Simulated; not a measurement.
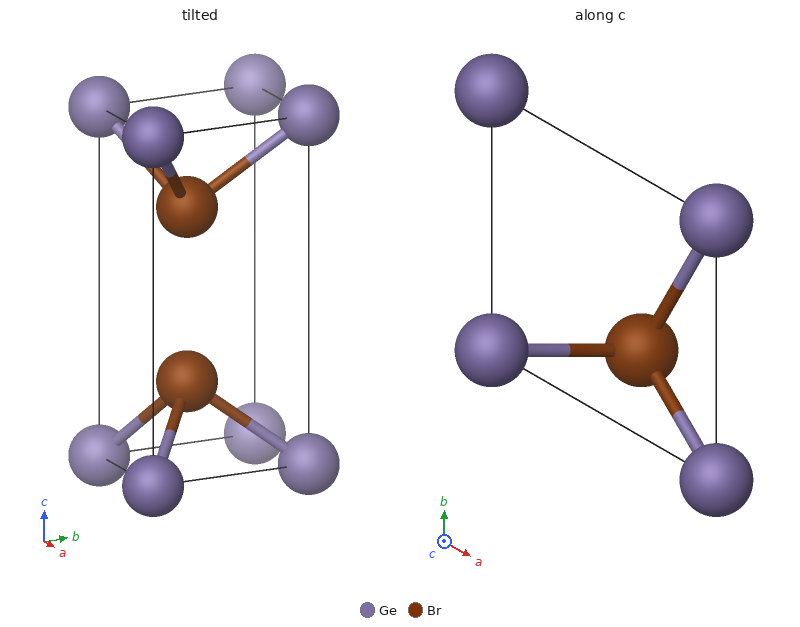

A ball-and-stick rendering, viewed slightly off an axis and along the c axis. Thin lines show the conventional unit cell, with boundary atoms drawn in all their periodic places. Cell: a = 3.74 Å, b = 3.74 Å, c = 6.06 Å, α = 90.00°, β = 90.00°, γ = 120.00°.

About the cell: it is a generated cell, made by putting these elements into a known structure type (the compound may or may not exist in this form), and it is unrelaxed. The program was used for an electronic-structure calculation on it.

> What can be read from this drawing?

Its composition is GeBr$_{2}$. It takes space group P-6m2 (No. 187) on a primitive hexagonal lattice. With Z = 1, the cell contains 1 Ge, 2 Br. Ge is coordinated by six Br in a distorted trigonal prismatic arrangement at about 2.6 Å. The Br atoms are each bonded to three Ge in a trigonal pyramidal arrangement at about 2.6 Å. The contacts within bonding distance build GeBr2 layers parallel to (001).

Calculation details: DFT, PAW plane waves, PBEsol; a basis cut at 420 eV, k-points about 0.26 Å⁻¹ apart, Fermi-Dirac smearing of 0.014 eV, no spin polarisation.

> What is the electronic character?

A semiconductor at this level, with a gap of 1.57 eV on the k-mesh.

> What does a Bader analysis give?

Ge +0.92 e; Br -0.46 e.

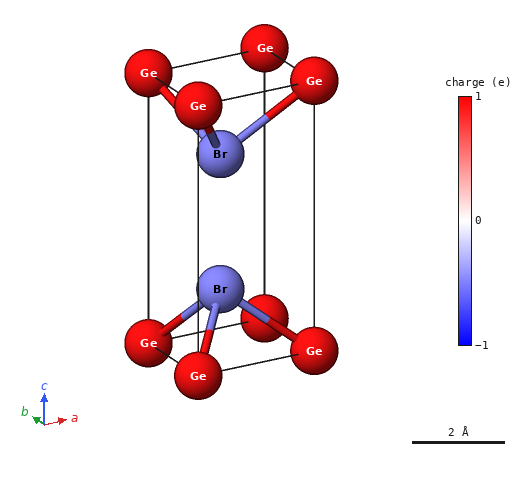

The atoms coloured by those charges. The run's cell of 3 atoms is drawn, so axes and origin can differ from the first picture.

> Does the calculation find this structure at rest?

No. The largest force is 1.65 eV/Å, on Br. The pressure is 14.3 GPa, so the cell would expand. The stress isn't hydrostatic: its largest component is 24.8 GPa in size.

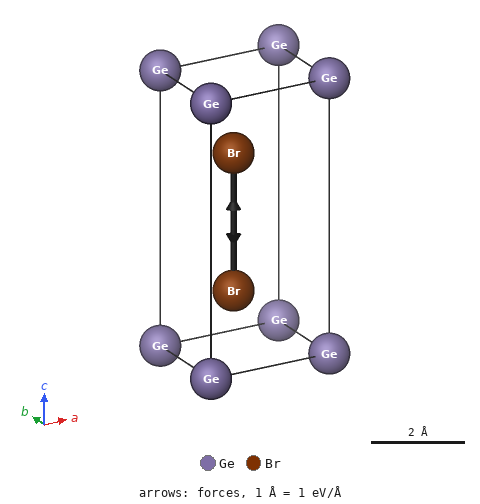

The forces as arrows. The run's cell of 3 atoms is drawn, so axes and origin can differ from the first picture.

The run behind this (3 atoms in its input) took 22 s (wall time) on one thread (processor not recorded). The program was a development build.
